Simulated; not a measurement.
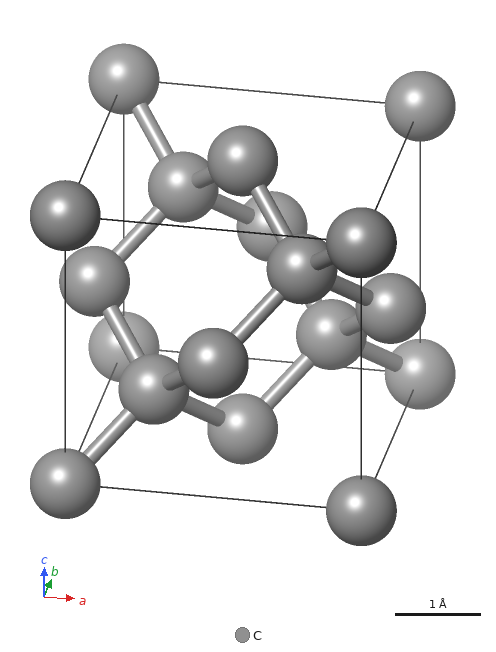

This is a crystal of C (built on the diamond type) at its r2SCAN-relaxed geometry. Style: ball-and-stick. Shown: the conventional cell (4 times the calculation's cell), from a free direction. Lengths and directions refer to the drawn axes.

Level of theory: DFT, r2SCAN, plane waves, PAW. Set-up: plane-wave cutoff 500 eV; k-point mesh 12 × 12 × 12; occupations fixed; no spin polarisation.

The variant: All lengths are scaled by +3.0 % (volume +9.3 %). The atoms were relaxed with r2SCAN under that strain, and this is a single point on that geometry.

What is the effect?

The energy rises by 59.3 meV per atom. The pressure goes from 0.0 to −33.9 GPa. All forces vanish by symmetry. Among the bonded contacts that change: C–C 1.542 → 1.588 Å. The space group stays Fd-3m (No. 227).

Drawn alike, the variant:

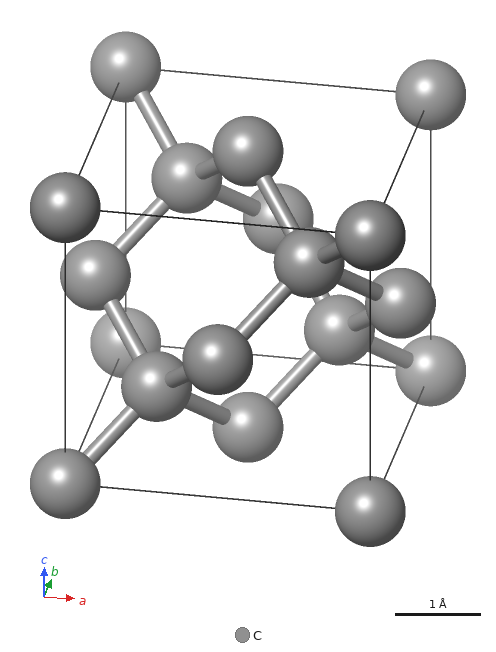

Of two timed runs behind this (r2SCAN single point; inputs of 2 atoms), the shorter needed 0.69 s of wall time and the longer 0.81 s, on 2 threads of AMD EPYC 7R13 (Zen 3). The hosts were shared, so the times are rough. The program was a development build.
